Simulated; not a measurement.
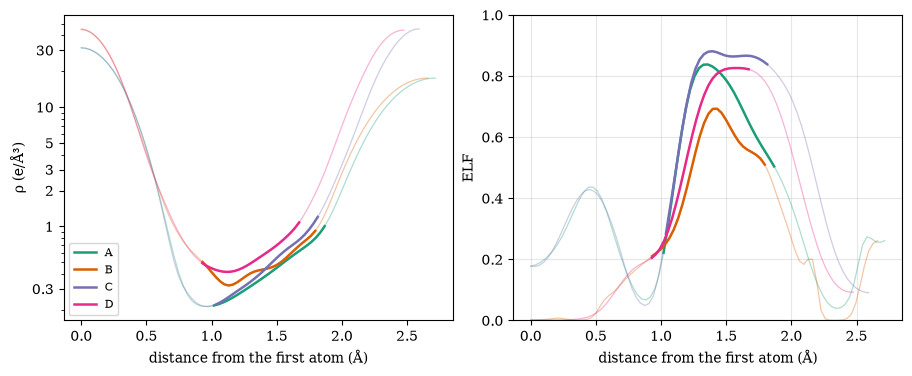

The picture shows: MgZn2TeSe2. Valence charge density (pseudo) and ELF along straight lines between neighbouring atoms. Thin, pale parts lie inside the atomic spheres.

Space group P3m1; a generated structure, not necessarily the stable one.

Computed with DFT PBE, scalar-relativistic, plane waves, PAW.

The density is the valence pseudo-density of a PAW calculation; it isn't the true density close to the nuclei.

Input

```
crystal:
  lattice:
    - [4.2646860877, 0.0, 0.0]
    - [-2.1323430439, 3.6933264911, 0.0]
    - [0.0, 0.0, 10.3337675571]
  atoms:
    - { symbol: Mg, position: [0.0, 0.0, 0.0166540269] }
    - { symbol: Zn, position: [0.6666666667, 0.3333333333, 0.6478764367] }
    - { symbol: Zn, position: [0.3333333333, 0.6666666667, 0.3384735524] }
    - { symbol: Te, position: [0.6666666667, 0.3333333333, 0.904157304] }
    - { symbol: Se, position: [0.3333333333, 0.6666666667, 0.5765616243] }
    - { symbol: Se, position: [0.0, 0.0, 0.2662770558] }
basis:
  ecutwfc: 420
kpoints:
  mp_grid: { grid: [12, 12, 4] }
hamiltonian:
  xc: pbe
scf:
  occupations: { method: gaussian, width: 0.02 }
output:
  forces: true
  stress: true
  eigenvalues: true
  write_density: true
  write_potential: true
  elf: true
  volumetric_format: npy
relax:
  adjacent_minimum: "off"
  f_tol: 0.01
  max_steps: 80
  cell: { stress_tol: 0.05 }
```

Command:

```sh
dft run input.yaml --threads 1 --pin off --max-ram 2560MiB --backend cpu --events-out ev --progress --plain --runs-dir out
```

Below, planes, directions and counts refer to the conventional cell (a = 4.21 Å, b = 4.21 Å, c = 10.47 Å, α = 90.00°, β = 90.00°, γ = 120.00°).

The fields are those of the run's last geometry, not of the input's.

### Which curve belongs to which contact (Mg–Se, Mg–Te, Zn–Se and Zn–Te)? The first atom named is at distance zero.

Curve A: Mg–Te (2.72 Å): ρ is about 0.35 e/Å³ halfway; the ELF peaks at about 0.85 in the valence shell of Te, 1.4 Å from its nucleus, and is about 0.85 at the midpoint. Curve B: Zn–Te (2.66 Å): ρ at the midpoint is about 0.42 e/Å³, with its minimum of 0.32 e/Å³ about 1.1 Å from Zn; the ELF peaks at about 0.70 in the valence shell of Te, 1.2 Å from its nucleus, and is about 0.65 at the midpoint. Curve C: Mg–Se (2.59 Å): ρ is about 0.34 e/Å³ halfway; the ELF peaks at about 0.90 in the valence shell of Se, 1.2 Å from its nucleus, and falls to about 0.05 next to Mg (an ionic contact with no shared pair). Curve D: Zn–Se (2.48 Å): ρ is about 0.45 e/Å³ halfway; the ELF is about 0.60 at the midpoint.

Time and hardware: the PBE cell relaxation behind this (6 atoms in its input) took 5 min (wall time) on one thread of Arm Neoverse V2, with a peak memory of 0.69 GiB. The host was shared, and the program was a development build.
